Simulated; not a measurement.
V2N

```
V N
1.0
     2.88192    0.00000    0.00000
    -1.44096    2.49581    0.00000
     0.00000    0.00000    4.42197
V N
2 1
Direct
  0.33333 0.66667 0.24931
  0.66667 0.33333 0.75069
  0.00000 0.00000 0.00000
```

Space group P-3m1; a structure generated by program, which may or may not match a known phase; computed without spin polarisation.

These are results of an electronic-structure code, DFT PBE, scalar-relativistic, plane waves, PAW, not measurements.

Core electrons are frozen (PAW), and the valence fields are smoothed inside the atomic spheres.

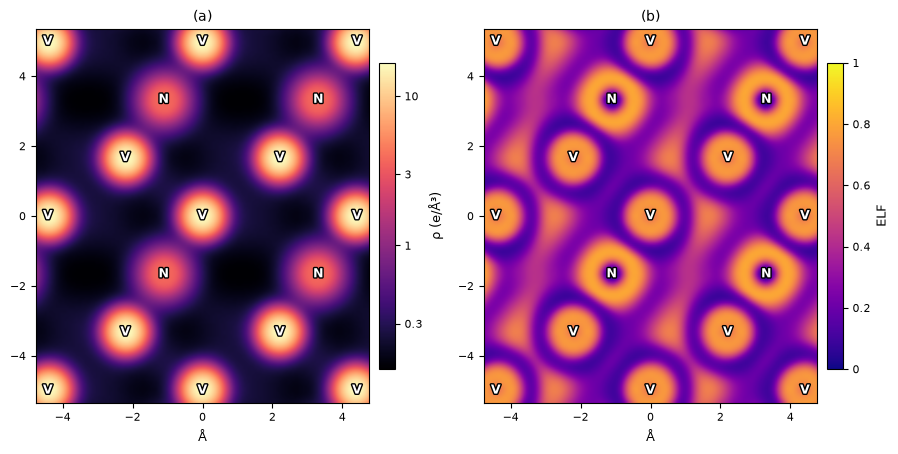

Figure 1. (a) valence pseudo-density; (b) ELF on the (110) plane of the conventional cell.

**What does the map show?**

The section cuts through V and N sites. V–N (2.00 Å): ρ is about 0.67 e/Å³ halfway; the ELF peaks at about 0.80 in the valence shell of N, 0.6 Å from its nucleus, and is about 0.20 at the midpoint: no localised pair shows between them. V–V (2.76 Å): the density is about 0.27 e/Å³ at the midpoint; the ELF is about 0.20 at the midpoint (no localised pair shows between them). Between the atoms the lowest density in this plane is 0.15 e/Å³. The features right at V lie inside the PAW spheres, where the map follows smoothed inner orbitals and isn't to be read closely.

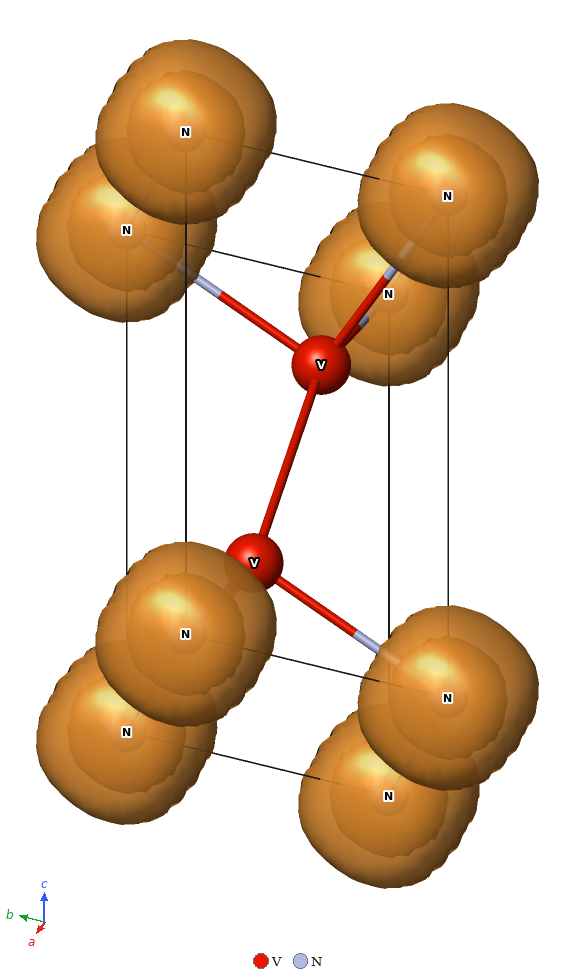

Figure 2. Isosurface of the ELF at 0.75 (orange), seen at an oblique angle. Core shells and regions of very low density are left out. Sticks mark near contacts.

**Describe the localisation domains.**

At this value the surface marks out one region wrapped around N (its valence shell), counted in one cell of 3 atoms. Any copies at cell faces, edges or corners count once.

**How much charge does the calculation move between the atoms?**

Electrons move from V towards N. Bader charges: V +0.83 and N −1.66 e.

**Does the calculation give a band gap?**

It has no gap at the Fermi level in this calculation; for some compounds with open d or f shells that is a failure of the functional, or of the magnetic order tried, and not a property.

Cost: the PBE single point behind this (3 atoms in its input) took 1.8 min (wall time) on one thread of Intel Xeon at 2.5 GHz (Skylake/Cascade Lake), with a peak memory of 0.55 GiB. Command: `dft run input.yaml --threads 1 --pin off --max-ram 2560MiB --backend cpu --events-out ev --progress --plain --runs-dir out`. The host was shared, so the time is rough. The program was a development build.
